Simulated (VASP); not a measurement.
# Geometry relaxation of Cu₃N (part 2 of 2)

Cu₃N (4 atoms in the cell); Kohn-Sham DFT of a periodic cell, r2SCAN, VASP PAW PBE potentials, recommended, no spin polarisation (VASP 6.6.1); cutoff 600 eV, 8×8×8 k-mesh, Gaussian smearing of 0.02 eV. The structure was built on a prototype by a generator; it need not be a known phase.

Geometry of the input (Å; fractional positions):
```
3.8200  0.0000  0.0000
0.0000  3.8200  0.0000
0.0000  0.0000  3.8200
Cu 0.5000  0.0000  0.0000
Cu 0.0000  0.5000  0.0000
Cu 0.0000  0.0000  0.5000
N  0.0000  0.0000  0.0000
```

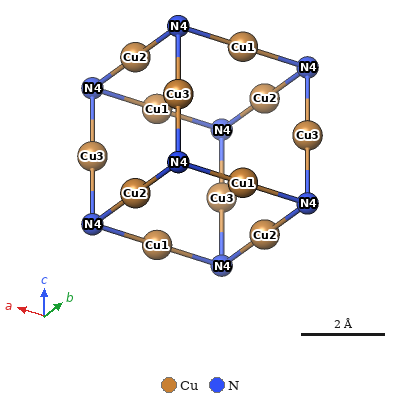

*The geometry at step 1 of the log (ball-and-stick view of the cell of the calculation, seen at an oblique angle; atoms are numbered from 1 in the order of the input).*

**Parts of OUTCAR, continued**
```
 Gauss-broadening in eV      SIGMA  =   0.02
  energy-cutoff  :      600.00
  volume of cell :       55.74
 maximum number of plane-waves:      1877
 NGX is ok and might be reduce to    32
   NGX = 15   NGY = 15   NGZ = 15

--------------------------------------- Ionic step        1  -------------------------------------------

 number of electron      37.9999973 magnetization

 Free energy of the ion-electron system (eV)
  ---------------------------------------------------
  ext. energy  EPLUGINS =         0.00000000
  ---------------------------------------------------
  free energy    TOTEN  =       -40.70926781 eV

  energy without entropy =      -40.70926781  energy(sigma->0) =      -40.70926781

------------------------ aborting loop because EDIFF is reached ----------------------------------------

  FORCE on cell =-STRESS in cart. coord.  units (eV):
  Direction    XX          YY          ZZ          XY          YZ          ZX
  --------------------------------------------------------------------------------------
  -------------------------------------------------------------------------------------
  Total       -0.7928690     -0.7928690     -0.7928690      0.0000000     -0.0000000      0.0000000
  in kB      -22.7888249    -22.7888249    -22.7888249      0.0000000     -0.0000000      0.0000000
  external PRESSURE =     -22.7888249 kB  Pullay stress =       0.0000000 kB

 VOLUME and BASIS-vectors are now :
 -----------------------------------------------------------------------------
  energy-cutoff  :      600.00
  volume of cell :       55.74
      direct lattice vectors                 reciprocal lattice vectors
     3.820000000  0.000000000  0.000000000     0.261780105  0.000000000  0.000000000
     0.000000000  3.820000000  0.000000000     0.000000000  0.261780105  0.000000000
     0.000000000  0.000000000  3.820000000     0.000000000  0.000000000  0.261780105

 POSITION                                       TOTAL-FORCE (eV/Angst)
 -----------------------------------------------------------------------------------
      1.91000      0.00000      0.00000         0.000000      0.000000      0.000000
      0.00000      1.91000      0.00000         0.000000      0.000000      0.000000
      0.00000      0.00000      1.91000         0.000000      0.000000      0.000000
      0.00000      0.00000      0.00000         0.000000      0.000000      0.000000
 -----------------------------------------------------------------------------------
    total drift:                                0.000000      0.000000     -0.000000

  FREE ENERGIE OF THE ION-ELECTRON SYSTEM (eV)
  ---------------------------------------------------
  free  energy   TOTEN  =       -40.7092678130 eV

  energy  without entropy=      -40.7092678130  energy(sigma->0) =      -40.70926781

--------------------------------------- Ionic step        2  -------------------------------------------

 number of electron      37.9999973 magnetization

------------------------ aborting loop because EDIFF is reached ----------------------------------------

  FORCE on cell =-STRESS in cart. coord.  units (eV):
  Direction    XX          YY          ZZ          XY          YZ          ZX
  --------------------------------------------------------------------------------------
  -------------------------------------------------------------------------------------
  Total        0.4032553      0.4032553      0.4032553      0.0000000      0.0000000      0.0000000
  in kB       11.9294203     11.9294203     11.9294203      0.0000000      0.0000000      0.0000000
  external PRESSURE =      11.9294203 kB  Pullay stress =       0.0000000 kB

 VOLUME and BASIS-vectors are now :
 -----------------------------------------------------------------------------
  energy-cutoff  :      600.00
  volume of cell :       54.16
      direct lattice vectors                 reciprocal lattice vectors
     3.783471150  0.000000000  0.000000000     0.264307553 -0.000000000  0.000000000
     0.000000000  3.783471150  0.000000000    -0.000000000  0.264307553  0.000000000
    -0.000000000 -0.000000000  3.783471150    -0.000000000 -0.000000000  0.264307553

 POSITION                                       TOTAL-FORCE (eV/Angst)
 -----------------------------------------------------------------------------------
      1.89174      0.00000      0.00000         0.000000      0.000000      0.000000
      0.00000      1.89174      0.00000         0.000000      0.000000      0.000000
     -0.00000     -0.00000      1.89174        -0.000000     -0.000000      0.000000
      0.00000      0.00000      0.00000         0.000000      0.000000      0.000000
 -----------------------------------------------------------------------------------
    total drift:                                0.000000      0.000000     -0.000000

  FREE ENERGIE OF THE ION-ELECTRON SYSTEM (eV)
  ---------------------------------------------------
  free  energy   TOTEN  =       -40.7154496644 eV

  energy  without entropy=      -40.7154496644  energy(sigma->0) =      -40.71544966

--------------------------------------- Ionic step        3  -------------------------------------------

 number of electron      37.9999969 magnetization

 Free energy of the ion-electron system (eV)
  ---------------------------------------------------
  ext. energy  EPLUGINS =         0.00000000
  ---------------------------------------------------
  free energy    TOTEN  =       -40.71737359 eV

  energy without entropy =      -40.71737359  energy(sigma->0) =      -40.71737359

 E-fermi :   5.0562     XC(G=0): -11.5203     alpha+bet :-10.2922

 val. band max:        4.9416597003   @ k =   0.5000   0.5000   0.5000
 cond. band min:       5.2115466685   @ k =   0.5000   0.5000   0.0000
 fundamental gap:      0.2698869682
 Fermi energy:         5.0562179865

 k-point     1 :       0.0000    0.0000    0.0000
  band No.  band energies     occupation
      1     -12.9280      2.00000
      2      -0.4545      2.00000
      3      -0.0579      2.00000
      4      -0.0579      2.00000
      5      -0.0579      2.00000
      6       0.8929      2.00000
      7       0.8929      2.00000
      8       0.8929      2.00000
      9       1.3246      2.00000
     10       1.3246      2.00000
     11       2.3788      2.00000
     12       2.3788      2.00000
     13       2.4453      2.00000
     14       2.4453      2.00000
     15       2.4453      2.00000
     16       2.9717      2.00000
     17       2.9717      2.00000
     18       2.9717      2.00000
     19       3.0426      2.00000
     20       6.1288      0.00000
     21      10.6515      0.00000
     22      10.6515      0.00000
     23      11.9691      0.00000

 k-point     2 :       0.1250    0.0000    0.0000
  band No.  band energies     occupation
      1     -12.8709      2.00000
      2      -0.7925      2.00000
      3      -0.2350      2.00000
      4      -0.2350      2.00000
      5      -0.1547      2.00000
      6       0.9093      2.00000
      7       1.0636      2.00000
      8       1.0637      2.00000
      9       1.3367      2.00000
     10       1.3918      2.00000
     11       2.3802      2.00000
     12       2.4284      2.00000
     13       2.4473      2.00000
     14       2.4473      2.00000
     15       2.5851      2.00000
     16       2.9717      2.00000
     17       3.0030      2.00000
     18       3.0219      2.00000
     19       3.0219      2.00000
     20       6.3138      0.00000
     21       9.8854      0.00000
     22      10.7511      0.00000
     23      12.0422      0.00000

 k-point     3 :       0.2500    0.0000    0.0000
  band No.  band energies     occupation
      1     -12.7270      2.00000
      2      -1.7477      2.00000
      3      -0.5271      2.00000
      4      -0.5271      2.00000
      5       0.1439      2.00000
      6       0.9505      2.00000
      7       1.3218      2.00000
      8       1.3218      2.00000
      9       1.3457      2.00000
     10       1.5740      2.00000
     11       2.3819      2.00000
     12       2.3858      2.00000
     13       2.4509      2.00000
     14       2.4509      2.00000
     15       2.6967      2.00000
     16       2.8898      2.00000
     17       2.9719      2.00000
     18       3.1692      2.00000
     19       3.1692      2.00000
     20       6.6636      0.00000
     21       8.9902      0.00000
     22      11.0634      0.00000
     23      12.2276      0.00000

 k-point     4 :       0.3750    0.0000    0.0000
  band No.  band energies     occupation
      1     -12.5733      2.00000
      2      -2.5291      2.00000
      3      -0.7407      2.00000
      4      -0.7407      2.00000
      5       0.6106      2.00000
      6       0.9944      2.00000
      7       1.3253      2.00000
      8       1.4776      2.00000
      9       1.4776      2.00000
     10       1.8075      2.00000
     11       2.3405      2.00000
     12       2.3764      2.00000
     13       2.4529      2.00000
     14       2.4529      2.00000
     15       2.4913      2.00000
     16       2.7341      2.00000
     17       2.9721      2.00000
     18       3.3516      2.00000
     19       3.3516      2.00000
     20       6.8001      0.00000
     21       8.5728      0.00000
     22      11.6225      0.00000
     23      12.4317      0.00000

 k-point     5 :       0.5000    0.0000    0.0000
  band No.  band energies     occupation
      1     -12.5064      2.00000
      2      -2.8216      2.00000
      3      -0.8167      2.00000
      4      -0.8167      2.00000
      5       0.9363      2.00000
      6       1.0135      2.00000
      7       1.2553      2.00000
      8       1.5241      2.00000
      9       1.5241      2.00000
     10       1.9406      2.00000
     11       2.3028      2.00000
     12       2.3209      2.00000
     13       2.3624      2.00000
     14       2.4531      2.00000
     15       2.4531      2.00000
     16       2.6453      2.00000
     17       2.9722      2.00000
     18       3.4364      2.00000
     19       3.4364      2.00000
     20       6.7831      0.00000
     21       8.5029      0.00000
     22      12.2961      0.00000
     23      12.5252      0.00000

 [... the levels of 18 k-points are left out ...]

 k-point    24 :       0.5000    0.3750    0.1250
  band No.  band energies     occupation
      1     -12.0835      2.00000
      2      -2.9599      2.00000
      3      -2.7171      2.00000
      4      -1.5611      2.00000
      5       1.5418      2.00000
      6       1.5813      2.00000
      7       1.6550      2.00000
      8       1.7666      2.00000
      9       1.7678      2.00000
     10       1.9320      2.00000
     11       2.0488      2.00000
     12       2.1582      2.00000
     13       2.2168      2.00000
     14       2.3688      2.00000
     15       2.6466      2.00000
     16       2.6692      2.00000
     17       3.3348      2.00000
     18       3.7607      2.00000
     19       4.3300      2.00000
     20       6.0921      0.00000
     21       8.8936      0.00000
     22       9.4468      0.00000
     23      10.3066      0.00000

 [... further k-points ...]

------------------------ aborting loop because EDIFF is reached ----------------------------------------

  FORCE on cell =-STRESS in cart. coord.  units (eV):
  Direction    XX          YY          ZZ          XY          YZ          ZX
  --------------------------------------------------------------------------------------
  -------------------------------------------------------------------------------------
  Total        0.0206176      0.0206176      0.0206176      0.0000000      0.0000000     -0.0000000
  in kB        0.6044005      0.6044005      0.6044005      0.0000000      0.0000000     -0.0000000
  external PRESSURE =       0.6044005 kB  Pullay stress =       0.0000000 kB

 VOLUME and BASIS-vectors are now :
 -----------------------------------------------------------------------------
  energy-cutoff  :      600.00
  volume of cell :       54.65
      direct lattice vectors                 reciprocal lattice vectors
     3.794968923  0.000000000  0.000000000     0.263506769 -0.000000000  0.000000000
     0.000000000  3.794968923  0.000000000    -0.000000000  0.263506769  0.000000000
    -0.000000000 -0.000000000  3.794968923    -0.000000000 -0.000000000  0.263506769

 POSITION                                       TOTAL-FORCE (eV/Angst)
 -----------------------------------------------------------------------------------
      1.89748      0.00000      0.00000         0.000000      0.000000      0.000000
      0.00000      1.89748      0.00000         0.000000      0.000000      0.000000
     -0.00000     -0.00000      1.89748        -0.000000     -0.000000      0.000000
      0.00000      0.00000      0.00000         0.000000      0.000000      0.000000
 -----------------------------------------------------------------------------------
    total drift:                                0.000000      0.000000     -0.000000

  FREE ENERGIE OF THE ION-ELECTRON SYSTEM (eV)
  ---------------------------------------------------
  free  energy   TOTEN  =       -40.7173735900 eV

  energy  without entropy=      -40.7173735900  energy(sigma->0) =      -40.71737359

 reached required accuracy - stopping structural energy minimisation
```

**CONTCAR**
```
Cu3N
   1.00000000000000
     3.7949689229135233    0.0000000000000000    0.0000000000000000
     0.0000000000000000    3.7949689229135233    0.0000000000000000
    -0.0000000000000000   -0.0000000000000000    3.7949689229135233
  Cu              N
     3     1
Direct
     0.5000000000000000    0.0000000000000000    0.0000000000000000
     0.0000000000000000    0.5000000000000000    0.0000000000000000
     0.0000000000000000    0.0000000000000000    0.5000000000000000
     0.0000000000000000    0.0000000000000000    0.0000000000000000

  0.00000000E+00  0.00000000E+00  0.00000000E+00
  0.00000000E+00  0.00000000E+00  0.00000000E+00
  0.00000000E+00  0.00000000E+00  0.00000000E+00
  0.00000000E+00  0.00000000E+00  0.00000000E+00
```

**Trajectory as extended XYZ (Å, eV, eV/Å), 3 frames, from step=0 to step=2**
```
4
Lattice="3.8200 0.0000 0.0000 0.0000 3.8200 0.0000 0.0000 0.0000 3.8200" Properties=species:S:1:pos:R:3:forces:R:3 step=0 energy=-40.70927
Cu    1.9100    0.0000    0.0000    0.0000   0.0000   0.0000
Cu    0.0000    1.9100    0.0000    0.0000   0.0000   0.0000
Cu    0.0000    0.0000    1.9100    0.0000   0.0000   0.0000
N     0.0000    0.0000    0.0000    0.0000   0.0000   0.0000
4
Lattice="3.7835 0.0000 0.0000 0.0000 3.7835 0.0000 -0.0000 -0.0000 3.7835" Properties=species:S:1:pos:R:3:forces:R:3 step=1 energy=-40.71545
Cu    1.8917    0.0000    0.0000    0.0000   0.0000   0.0000
Cu    0.0000    1.8917    0.0000    0.0000   0.0000   0.0000
Cu    0.0000    0.0000    1.8917    0.0000   0.0000   0.0000
N     0.0000    0.0000    0.0000    0.0000   0.0000   0.0000
4
Lattice="3.7950 0.0000 0.0000 0.0000 3.7950 0.0000 -0.0000 -0.0000 3.7950" Properties=species:S:1:pos:R:3:forces:R:3 step=2 energy=-40.71737
Cu    1.8975    0.0000    0.0000    0.0000   0.0000   0.0000
Cu    0.0000    1.8975    0.0000    0.0000   0.0000   0.0000
Cu    0.0000    0.0000    1.8975    0.0000   0.0000   0.0000
N     0.0000    0.0000    0.0000    0.0000   0.0000   0.0000
```

The r2SCAN cell relaxation behind this (4 atoms in its input) took 2.5 min on one MPI rank of Intel Xeon 6975P-C (Granite Rapids). Launch command: `mpirun -np 1 vasp_std > vasp.out`. The host was shared with other jobs, which can slow a run.
